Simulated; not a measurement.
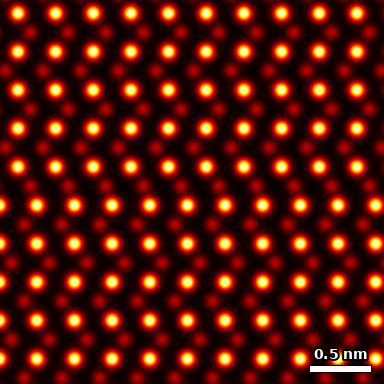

Dark-field STEM-like image of ZrP (P6_3/mmc, No. 194) along [100]. The image is simulated as a sum over atoms of Z^1.7, blurred by a 0.91 Å probe (no channelling). The probe carries 15 % of its weight in a tail 2.5 times as wide. The display is stretched by a gamma of 0.8; percentages refer to the linear signal.

One planar defect was built into the perfect crystal by geometry alone, without relaxation. Host structure: the geometry relaxed with the program, DFT PBE, scalar-relativistic, plane waves, PAW; the starting structure was generated, so it need not be a known form of this composition.

> Find the planar defect and say what kind it is.

A planar fault (a stacking fault or antiphase boundary) runs horizontally about 17 Å below the top edge. The part above it is shifted along the boundary by 1/2 of the 3.19 Å repeat of the rows (1.6 Å to the right, the same as to the left); both parts keep the same orientation.

Run time: the PBE cell relaxation behind this (4 atoms in its input) took 54 s of wall time on one thread of Arm Neoverse V1, with a peak memory of 0.42 GiB. The host was shared with other jobs. The program was a development build.
